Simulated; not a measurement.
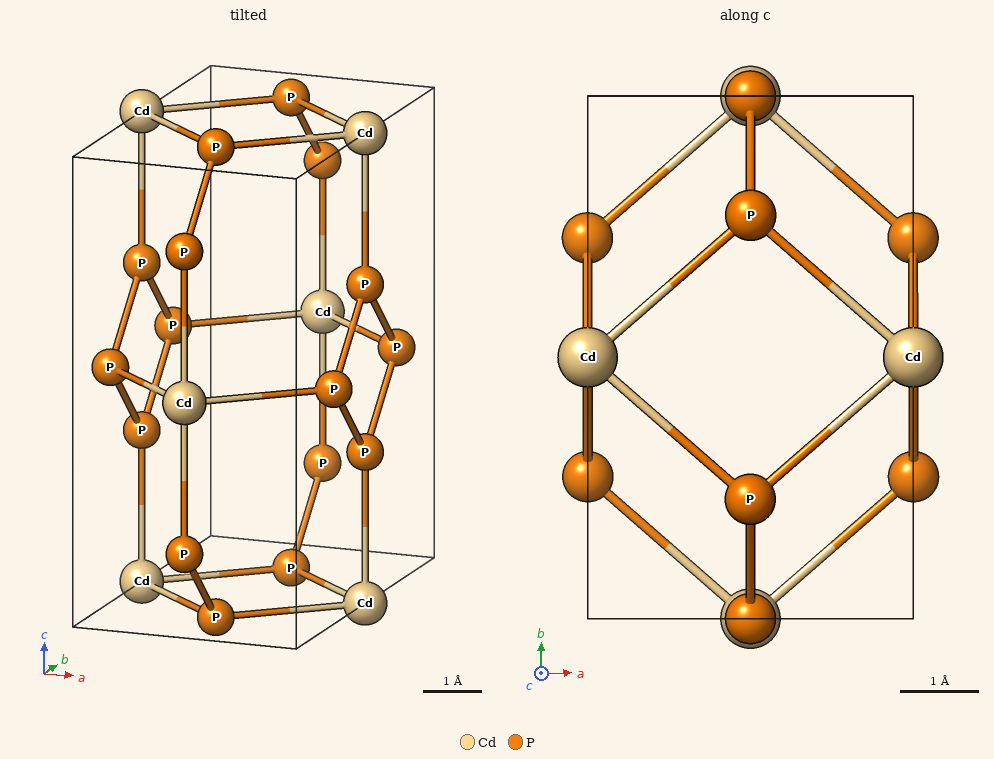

Ball-and-stick model, viewed slightly off an axis and along the c axis. The wireframe shows the drawn cell (a repeat of the simulation cell). Cell: a = 4.18 Å, b = 6.71 Å, c = 8.49 Å, α = 90.00°, β = 90.00°, γ = 90.00°.

The cell started as a structure type filled with these elements by a generator (whether the compound takes this form wasn't checked). Earlier steps of the study, as a rule a relaxation of our own, may have changed the cell and positions, so they can lie some per cent off the listed ones. It went into a calculation with the program.

### Give a description of the structure.

The formula is CdP$_{4}$. Within 0.01 Å the space group is Immm (No. 71), body-centred orthorhombic. Content of the cell: 2 Cd, 8 P (Z = 2). The Cd atoms are each bonded to six P in a distorted octahedral arrangement at about 2.7 Å. The bonds build a three-dimensional framework.

The calculation: unnamed code, DFT PBE, scalar-relativistic, plane waves, PAW, with 420 eV cutoff, k-points about 0.18 Å⁻¹ apart, Gaussian smearing of 0.1 eV, no spin polarisation.

### Is the electronic structure metallic or gapped?

No gap: in this calculation bands cross the Fermi level.

### What net charge does each kind of atom have (Bader)?

Cd +0.69 e; P -0.17 e.

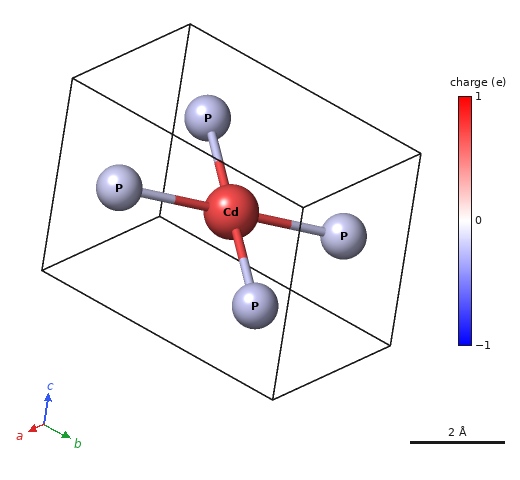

The atoms coloured by those charges. The run's cell of 5 atoms is drawn, so axes and origin can differ from the first picture.

### Has the structure come to rest?

Yes. The largest force is 0.01 eV/Å. The pressure is 0.0 GPa, close to zero.

Run time: the PBE single point behind this (5 atoms in its input) took 3.2 min on one thread of Intel Xeon at 2.7 GHz, with a peak memory of 1.3 GiB. The command was `dft run input.yaml --threads 1 --pin off --max-ram 2560MiB --backend cpu --events-out ev --progress --plain --runs-dir out`. The host was shared, and the program was a development build.
